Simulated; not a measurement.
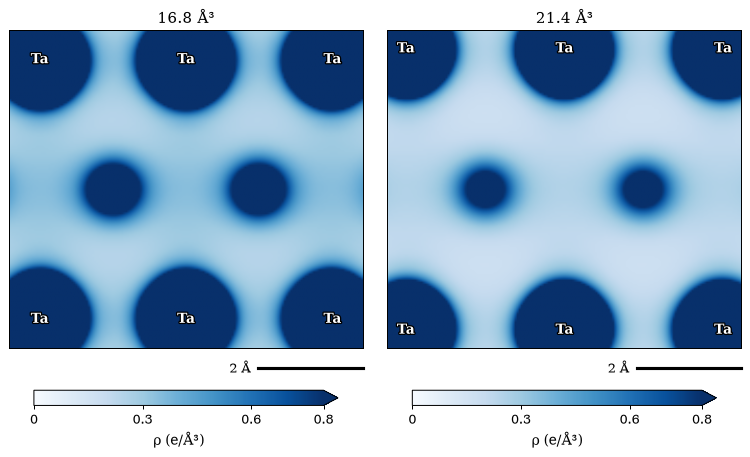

Ta. The valence pseudo-density of cells scaled evenly to different volumes (given per atom above each panel), on the (010) plane of each (indices in the axes of the cell below), at one length scale and on one colour scale.

A generated structure, not necessarily the stable one.

All numbers below come from an electronic-structure code, DFT, RPBE, plane waves (420 eV) with PAW, scalar-relativistic.

In a PAW calculation such maps are meaningful between the atoms, not at the nuclei.

The largest cell:

```
Ta
1.0
     3.02978    0.00000    0.00000
    -1.51489    2.62387    0.00000
     0.00000    0.00000    5.37437
Ta
2
Cartesian
  0.0000 1.7493 1.3436
  1.5149 0.8746 4.0308
```

| volume (Å³/atom) | Ta–Ta contact in the plane (Å) | ρ at its midpoint (e/Å³) | pressure (GPa) | 
| --- | --- | --- | --- |
| 16.78 | 2.796 | 0.348 | 29.7 | 
| 20.60 | 2.993 | ? | ? | 
| 21.36 | 3.030 | 0.255 | −16.4 | 

What values belong in the row with question marks?

Over the known rows ln ρ falls by 1.33 per Å of Ta–Ta distance (the line through the two), which gives 0.268 e/Å³ at 2.993 Å; the calculation gives 0.267 e/Å³. For the pressure, a straight line in volume between the neighbouring rows gives −8.8 GPa; the calculation gives −11.9, lower because pressure rises ever faster on compression.

Time and hardware: 3 timed runs behind this (RPBE equation of state; inputs of 2 atoms) took 2.1 to 2.4 s of wall time each, on 2 threads of Arm Neoverse V1. The hosts were shared, and the program was a development build.
